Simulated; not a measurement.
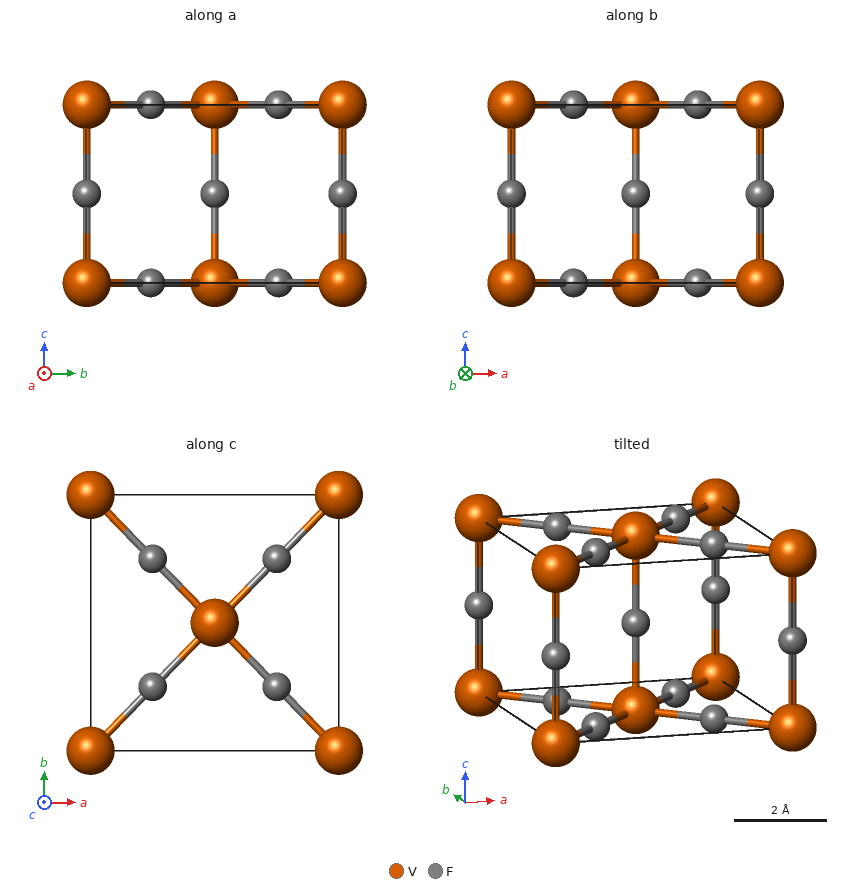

This ball-and-stick model is shown along the a axis, along the b axis, along the c axis and slightly off an axis. The lines enclose the conventional unit cell; boundary atoms appear with their images.

Lattice parameters: a = 5.4045 Å, b = 5.5691 Å, c = 3.8797 Å, α = 90.000°, β = 90.000°, γ = 90.000°.

Transcribe the picture into a CIF with its space group and independent sites.

Answer.
```cif
data_structure
_symmetry_space_group_name_H-M 'C m m m'
_symmetry_Int_Tables_number 65
_cell_length_a 5.4045
_cell_length_b 5.5691
_cell_length_c 3.8797
_cell_angle_alpha 90.000
_cell_angle_beta 90.000
_cell_angle_gamma 90.000
_cell_volume 116.77
loop_
_atom_site_label
_atom_site_type_symbol
_atom_site_symmetry_multiplicity
_atom_site_Wyckoff_symbol
_atom_site_fract_x
_atom_site_fract_y
_atom_site_fract_z
_atom_site_occupancy
V1 V 2 a 0.0000 0.0000 0.0000 1
F1 F 2 d 0.0000 0.0000 0.5000 1
F2 F 4 e 0.7500 0.2500 0.0000 1
```

It goes back to a structure type filled with these elements by a generator (whether the compound takes this form wasn't checked). The cell was then strained or its atoms displaced on purpose. The program was used for an electronic-structure calculation on it.

Time and hardware: the PBE single point behind this (4 atoms in its input) needed 11 s (wall time) on 2 threads of Arm Neoverse V2, with a peak memory of 0.47 GiB. Launch command: `dft run input.yaml --threads 2 --pin off --max-ram 2662MiB --backend cpu --events-out ev --progress --plain --runs-dir out`. The host was shared with other jobs. The program was a development build.
